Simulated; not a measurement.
Rh (Fm-3m, No. 225): the geometry relaxed with DFT PBE, scalar-relativistic, plane waves, PAW; the starting structure was generated, so it need not be a known form of this composition.

```
Rh
1.0
     3.82995    0.00000    0.00000
     0.00000    3.82995    0.00000
     0.00000    0.00000    3.82995
Rh
4
Cartesian
  0.0000 0.0000 0.0000
  0.0000 1.9150 1.9150
  1.9150 0.0000 1.9150
  1.9150 1.9150 0.0000
```

**What will an integrated-DPC-like image along [001] show? Simulated as the projected potential of neutral atoms (B = 0.5 Å²) blurred by a 0.85 Å probe, the thin-sample limit of integrated differential phase contrast. The display is stretched by a gamma of 0.8; percentages refer to the linear signal. A slight drift was added.**

The columns repeat on a square net with a repeat of 1.91 Å (plane group p4mm). All columns are alike (Rh). The shortest distance between visible columns is 1.91 Å in projection. Along the beam the structure repeats every 3.83 Å (by the cell; the image doesn't show it).

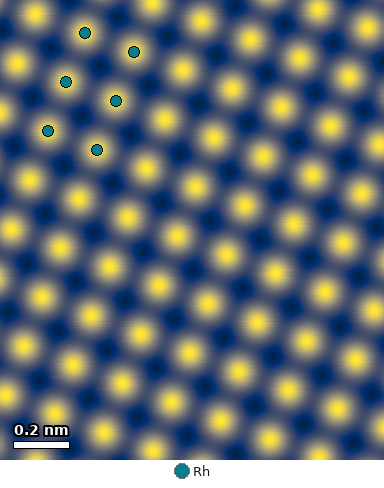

The simulated image, with the columns of the model marked in one corner.

Cost: the PBE cell relaxation behind this took 12 s on 4 threads (processor not recorded). The program was a development build.
